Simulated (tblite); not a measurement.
Single-point calculation, with input and output: BAs

System: BAs (2 atoms in the cell).
Method: with the settings of its input (tblite 0.8.0).

The structure was built on a prototype by a generator. The geometry comes from this level: r2SCAN. It belongs to a series of runs on one base structure; here: mixer-damping = 0.1.

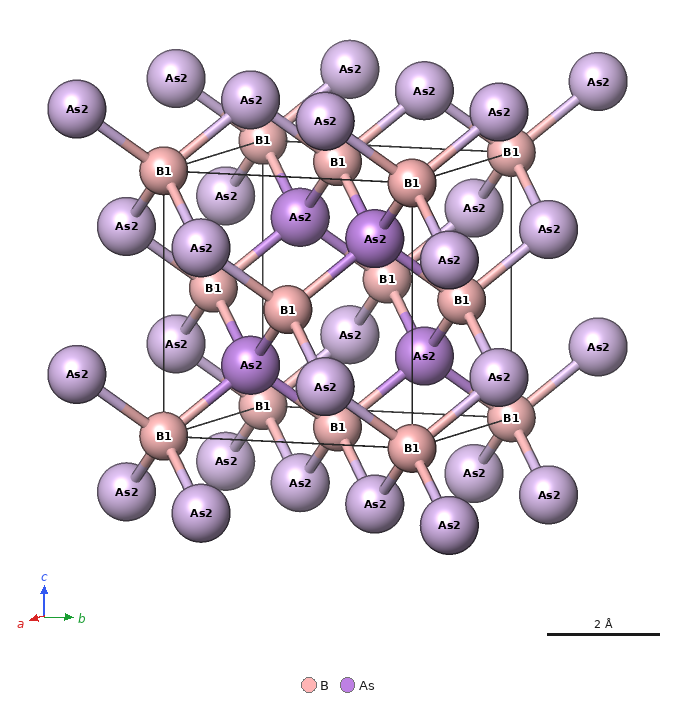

*The structure (ball-and-stick view of the cell 4 times as large as that of the calculation, set on its symmetry axes, seen slightly off an axis; neighbours outside the cell are drawn fainter; atoms are numbered from 1 in the order of the input).*

**The input**
```python
import json
from ase import Atoms
from ase.build import make_supercell
from ase.units import Bohr, GPa, Hartree
from tblite.interface import Calculator

atoms = Atoms(['B', 'As'],
              cell=[[0.0, 2.3918676, 2.3918676], [2.3918676, 0.0, 2.3918676], [2.3918676, 2.3918676, 0.0]],
              scaled_positions=[[0.0, 0.0, 0.0], [0.25, 0.25, 0.25]],
              pbc=True)
cluster = make_supercell(atoms, [[-2, 2, 2], [-2, -2, 2], [2, -2, 2]])
calc = Calculator('GFN2-xTB', cluster.numbers, cluster.positions / Bohr, lattice=cluster.cell[:] / Bohr, periodic=cluster.pbc)
calc.set('temperature', 0.02 / Hartree)
calc.set('max-iter', 150)
calc.set('mixer-damping', 0.1)
res = calc.singlepoint()
levels = res.get('orbital-energies') * Hartree
nv = round(res.get('orbital-occupations').sum() / 2)
cells = len(cluster) // len(atoms)
out = {'energy_per_cell': res.get('energy') * Hartree / cells, 'homo': levels[nv - 1], 'lumo': levels[nv],
       'stress': (-res.get('virial') * Hartree / cluster.get_volume() / GPa).tolist(), 'charges': res.get('charges')[:len(atoms)].tolist(), 'electrons': 2 * nv / cells}
json.dump(out, open('results.json', 'w'))
for key, value in out.items():
    print(key, value)
```

Launched with:
```bash
python run.py
```

**Output**
```
------------------------------------------------------------
  cycle        total energy    energy error   density error
------------------------------------------------------------
      1     -113.6179164931  -1.1414970E+02   3.7532704E-01
      2     -113.6630533935  -4.5136900E-02   3.3734602E-01
      3     -109.3730452870   4.2900081E+00   1.9265765E-01
      4     -109.2282260556   1.4481923E-01   1.9523011E-01
      5     -114.0359737953  -4.8077477E+00   4.6213778E-02
      6     -111.0724870064   2.9634868E+00   1.4965711E-01
      7     -113.6821304231  -2.6096434E+00   6.6174706E-02
      8     -114.3304743543  -6.4834393E-01   2.7511822E-03
      9     -114.3311200650  -6.4571076E-04   2.6349557E-03
     10     -114.3312318519  -1.1178688E-04   2.1000598E-03
     11     -114.3315372953  -3.0544334E-04   1.0523958E-05
     12     -114.3315373016  -6.3321295E-09   1.4272333E-06
------------------------------------------------------------

 total:                                   6.094 sec
energy_per_cell -97.22248738353495
homo -8.596360001239411
lumo -7.567998503075116
stress [[9.179037328806235, -1.0845383644964814e-06, 1.0845381971273746e-06], [-1.0845383641080757e-06, 9.179037328806292, 1.0845381801028344e-06], [1.0845381969011137e-06, 1.0845381811149702e-06, 9.179037328806187]]
charges [0.19516389595936046, -0.1951652927944834]
electrons 8.0
```

**Key numbers**

```csv
quantity,value
outcome,converged
space group (tolerance 0.01 Å),F-43m (216)
electrons treated,8
total energy,−97.2225 eV
band gap,1.03 eV
pressure,9.18 GPa
hardware,"1 thread of Arm Neoverse V1, 112 GiB of memory available, shared host"
wall time,6.8 s
peak memory,0.12 GiB
```

Settings noted for this run: mixer-damping = 0.1.
